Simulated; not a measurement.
Input file:

```
crystal:
  lattice:
    - [0.0, 3.1670468414, 3.1670468414]
    - [3.1670468414, 0.0, 3.1670468414]
    - [3.1670468414, 3.1670468414, 0.0]
  atoms:
    - { symbol: Se, position: [0.125, 0.125, 0.125] }
    - { symbol: Se, position: [0.875, 0.875, 0.875] }
hamiltonian:
  xc: pbe
  pseudopotentials:
    kind: paw
    paw:
      Se: "pseudopotentials/Se.paw"
basis:
  ecutwfc: 420
  fft_grid_basis: typed
kpoints:
  mp_grid: { grid: [10, 10, 10], shift: [0, 0, 0] }
magnetization:
  spin_polarized: false
scf:
  occupations: { method: fermi_dirac, width: 0.1 }
  lower_state_search: "off"
output:
  stress: true
  write_density: true
  write_potential: true
  elf: true
  volumetric_format: npy
```

Launched as:

```sh
dft run input.yaml --threads 1 --pin off --max-ram 3584MiB --backend cpu --events-out ev --progress --plain --runs-dir out
```

Below, planes, directions and counts refer to the conventional cell (a = 6.33 Å, b = 6.33 Å, c = 6.33 Å, α = 90.00°, β = 90.00°, γ = 90.00°).

Space group Fd-3m; set up as Se, diamond; a generated structure, not necessarily the stable one; a base cell at its own volume.

These are results of DFT, PBE, plane waves (420 eV) with PAW, scalar-relativistic, not measurements.

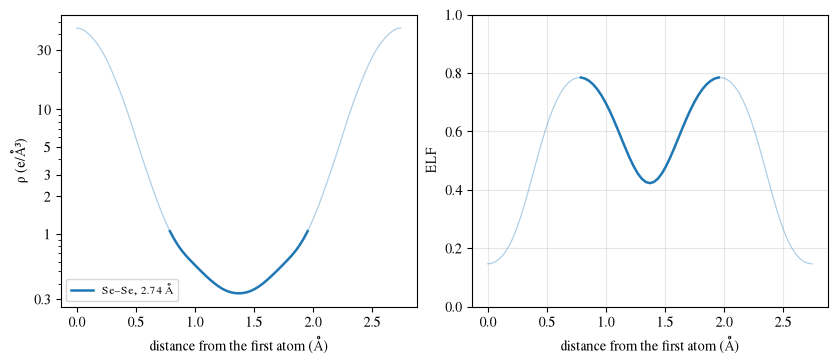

Se. Valence pseudo-density and electron localisation function along straight lines between neighbouring atoms. Thin, pale parts lie inside the atomic spheres.

The density is the valence pseudo-density of a PAW calculation; it isn't the true density close to the nuclei.

Q: What can be read from the curves?

A: Se–Se (2.74 Å): the density is about 0.33 e/Å³ at the midpoint; the ELF is about 0.40 at the midpoint.

Run time: the PBE equation of state behind this (2 atoms in its input) took 5.2 s of wall time on one thread of Intel Xeon Platinum 8259CL (Skylake/Cascade Lake). The host was shared with other jobs. The program was a development build.
